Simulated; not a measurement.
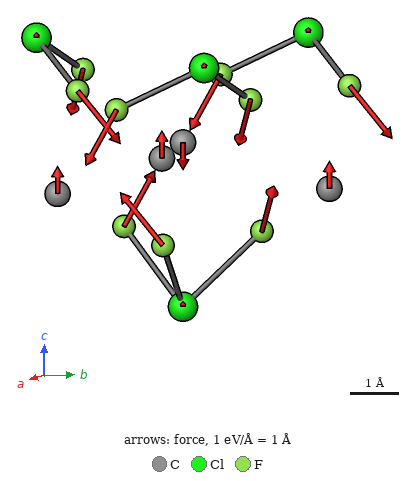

Starting geometry of a crystal of CClF3 (built on the NaNbO3-148 type type) with the computed forces as red arrows. The picture is a ball-and-stick view of the atoms within 4.2 Å of the atom that moves most (axes of the conventional cell (3 times the calculation's cell)), seen slightly off an axis. Lengths and directions refer to the drawn axes.

Method: DFT, PBEsol, plane waves, PAW. (plane-wave cutoff 420 eV; k-point mesh 4 × 4 × 4; occupations fermi dirac; smearing width 0.03 eV; no spin polarisation; cell and atoms relaxed; force threshold 0.01 eV/Å; at most 120 steps)

> What follows when this structure is relaxed?

It isn't relaxed: the largest force vector, on F atoms, is 1.46 eV/Å. The final displacements follow the starting forces only in part (cosine between the two patterns 0.50). The largest moves relative to the cell, 1.85 Å, are those of C atoms. Largest moves by element: C 1.85 Å, F 1.22 Å, Cl 0.44 Å. The drawn cell changes as follows: a = b 5.778 → 6.919 Å (+19.7 %), c 16.633 → 19.278 Å (+15.9 %); the volume changes by +66.2 %. Near-neighbour distances that change, for instance: C–Cl 3.495 → 1.760 Å, Cl–F 2.052 → 3.667 Å, C–F 2.611 → 1.333 Å, Cl–F 2.315 → 2.550 Å. New bonds form: C–Cl (3.49 → 1.76 Å), C–F (2.61 → 1.33 Å). The space group stays R-3 (No. 148). After 37 accepted moves (46 points after the start) the energy has fallen by 2870 meV per atom. Largest force component: 1.1 eV/Å at the start, 0.0043 eV/Å at the end. Pressure: −2.68 GPa at the start and 0.05 GPa at the end. The line search rejected the trial steps at points 12, 17, 22, 33 of the run, counted from 0. The SCF was repeated 5 times at an unchanged geometry on a basis and grid sized afresh for the cell, which shifted the energy by 18.3 meV per atom at most.

Timing: the PBEsol relaxation behind this (10 atoms in its input) took 69 s (wall time) on 4 threads of Arm Neoverse V2, with a peak memory of 0.67 GiB. The command was `dft run input.yaml --threads 4 --pin off --max-ram 4608MiB --backend cpu --events-out ev --progress --plain --runs-dir out`. The host was shared, and the program was a development build.
